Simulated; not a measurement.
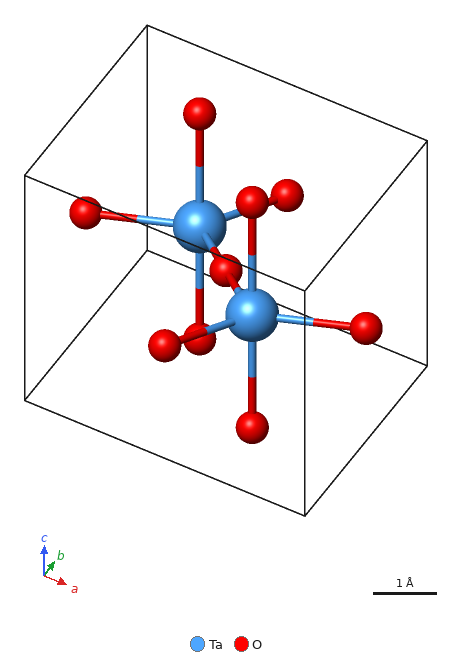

Lattice vibrations of crystalline Ta2O5 (a generated structure), space group P6/mmm (No. 191), at the zone centre. The picture is a ball-and-stick view of the cell of the calculation, seen from a free direction.

Theory: DFT PBE, scalar-relativistic, plane waves, PAW.

Input
```yaml
crystal:
  lattice:
    - [6.6193305886, 2.89e-08, 0.0]
    - [-3.3096653193, 5.7325084313, 0.0]
    - [0.0, 0.0, 3.9009935187]
  atoms:
    - { symbol: Ta, position: [0.3333333333, 0.6666666667, 0.5] }
    - { symbol: Ta, position: [0.6666666667, 0.3333333333, 0.5] }
    - { symbol: O, position: [0.3333333333, 0.6666666667, 0.0] }
    - { symbol: O, position: [0.0, 0.5, 0.5] }
    - { symbol: O, position: [0.5, 0.5, 0.5] }
    - { symbol: O, position: [0.5, 0.0, 0.5] }
    - { symbol: O, position: [0.6666666667, 0.3333333333, 0.0] }
basis:
  ecutwfc: 420
kpoints:
  mp_grid: { grid: [6, 6, 8] }
hamiltonian:
  xc: pbe
scf:
  occupations: { method: fixed }
output:
  eigenvalues: true
phonons:
  method: dfpt
  dielectric: true
  rigid_motions: translations
  eigenvectors: true
  qmesh: [1, 1, 2]
  temperatures: { t_max: 1000, t_step: 100 }
  qpath:
    path:
      - [[0.0, 0.0, 0.0], [0.5, 0.0, 0.0], [0.33333333, 0.33333333, 0.0], [0.0, 0.0, 0.0], [0.0, 0.0, 0.5], [0.5, 0.0, 0.5], [0.33333333, 0.33333333, 0.5], [0.0, 0.0, 0.5]]
      - [[0.5, 0.0, 0.5], [0.5, 0.0, 0.0]]
      - [[0.33333333, 0.33333333, 0.5], [0.33333333, 0.33333333, 0.0]]
    npoints: 8
```

Run as
```bash
dft run input.yaml --threads 4 --pin off --max-ram 8192MiB --backend cpu --events-out ev --progress --plain --runs-dir out
```

Frequencies are those without the non-analytic (LO–TO) term.

**Give the spectrum at this point.**

The calculation's cell holds 7 atoms, so there are 18 optical modes, in 12 levels. The optical modes span 3E₁u + 2B₁g + B₁u + 2A₂u + 2E₂g + E₂u + B₂u. One level is unstable (imaginary frequency).

```csv
level,symmetry,frequency (cm⁻¹),activity
1,E₁u,43i,infrared-active
2,B₁g,36,silent
3,B₁u,61,silent
4,A₂u,65,infrared-active
5,E₂g,213,Raman-active
6,E₁u,289,infrared-active
7,E₂g,311,Raman-active
8,E₂u,313,silent
9,B₁g,477,silent
10,A₂u,535,infrared-active
11,E₁u,686,infrared-active
12,B₂u,990,silent
```

The displacement patterns (one member of each degenerate set), 6 of the levels:

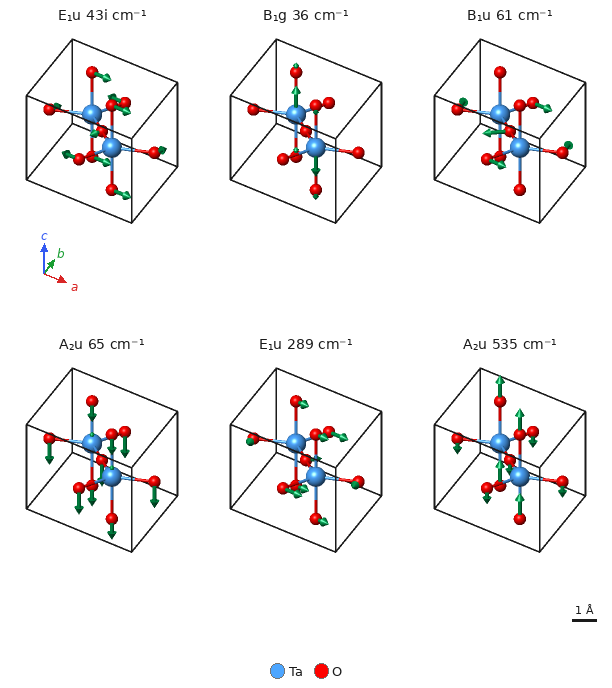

Time and hardware: the PBE phonon run behind this took 5 min (wall time) on 4 threads of Arm Neoverse V1, with a peak memory of 3 GiB. The host was shared, and the program was a development build.
